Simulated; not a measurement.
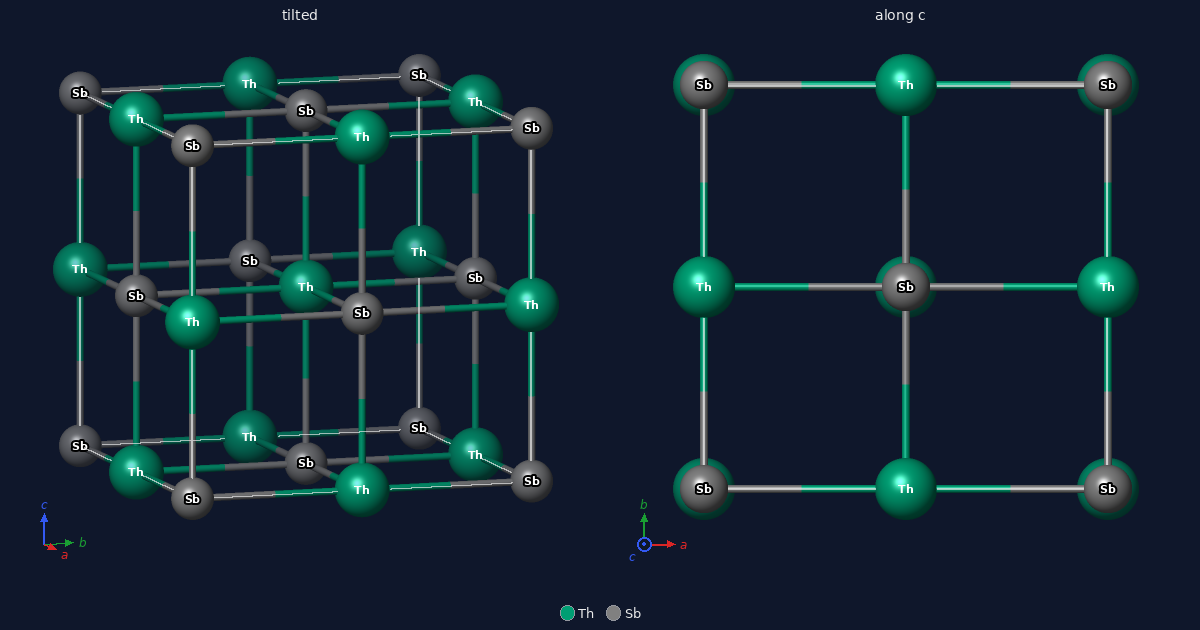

Ball-and-stick representation of a periodic structure, projected slightly off an axis and along the c axis. The parallelepiped is the conventional unit cell. Cell: a = 6.37 Å, b = 6.37 Å, c = 6.37 Å, α = 90.00°, β = 90.00°, γ = 90.00°.

The structure comes from a structure type known for this compound. Earlier steps of the study may have refined or changed the cell and positions. The program was used for an electronic-structure calculation on it.

**Caption:**

Formula: ThSb. Symmetry: Fm-3m (No. 225), face-centred cubic lattice. The prototype is rock salt (NaCl type). With Z = 4, the cell contains 4 Th, 4 Sb. Each Th has six Sb in an octahedral arrangement at about 3.2 Å. Sb is linked to six Th in an octahedral arrangement at about 3.2 Å. The bonds build a three-dimensional framework.

Level of theory and settings: DFT r2SCAN, scalar-relativistic, plane waves, PAW, a basis cut at 500 eV, k-points about 0.17 Å⁻¹ apart, Gaussian smearing of 0.05 eV, no spin polarisation.

**What does the calculation say: metal or gapped?**

No gap: in this calculation bands cross the Fermi level.

**Give the Bader charge of each element.**

Th +1.72 e; Sb -1.72 e.

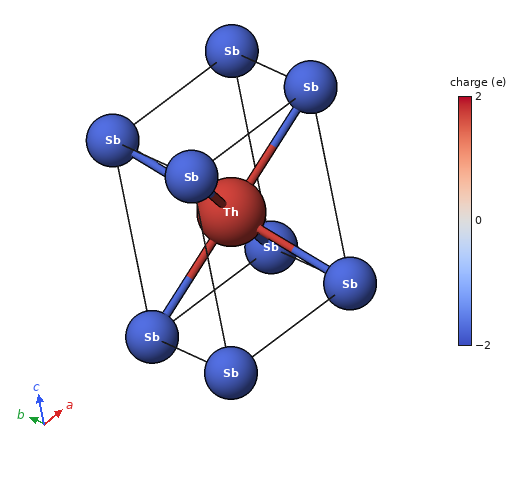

The atoms coloured by those charges. The run's cell of 2 atoms is drawn, so axes and origin can differ from the first picture.

**Is this an equilibrium geometry for the method given?**

Yes. All forces vanish to within 0.01 eV/Å. The pressure is 0.0 GPa, close to zero.

Cost: the r2SCAN single point behind this (2 atoms in its input) took 10 s on 2 threads (processor not recorded). The command was `dft run input.yaml --threads 2 --pin off --max-ram 2662MiB --backend cpu --events-out ev --progress --plain --runs-dir out`. The program was a development build.
